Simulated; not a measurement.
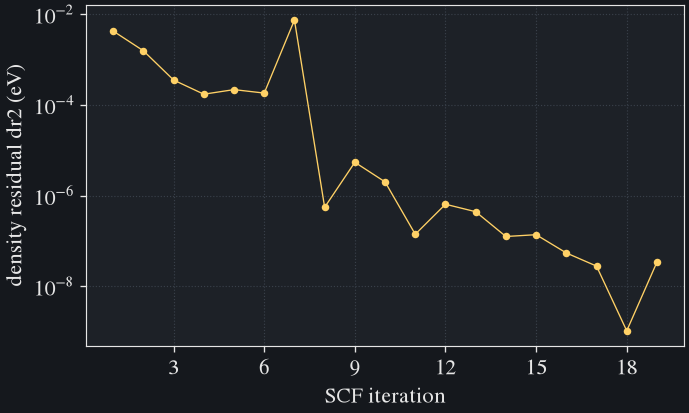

The plot shows the SCF iterations of a calculation: density residual dr2. dr2 is the charge part; the magnetisation has a residual of its own.

Te atom; DFT, LDA (PW92), plane waves (420 eV) with PAW, scalar-relativistic; 1×1×1 k-mesh, Fermi–Dirac smearing of 0.01 eV, collinear spins.

### Did the calculation converge?

It converged, after 19 iterations. The residual falls unevenly and jumps up by a factor of two or more 4 times on the way down, most sharply at step 7 (by a factor of about 40). The program keeps the magnetisation out of the quasi-Newton mixer until iteration 5 and then restarts the mixer with it.

### Read the residual at the first and at the last step drawn.

It starts near 4 × 10⁻³ and ends near 3 × 10⁻⁸ eV.

Time and hardware: the run behind this took 14 s of wall time on 4 threads of Arm Neoverse V1, with a peak memory of 1.5 GiB. The host was shared, so the time is rough. The program was a development build.
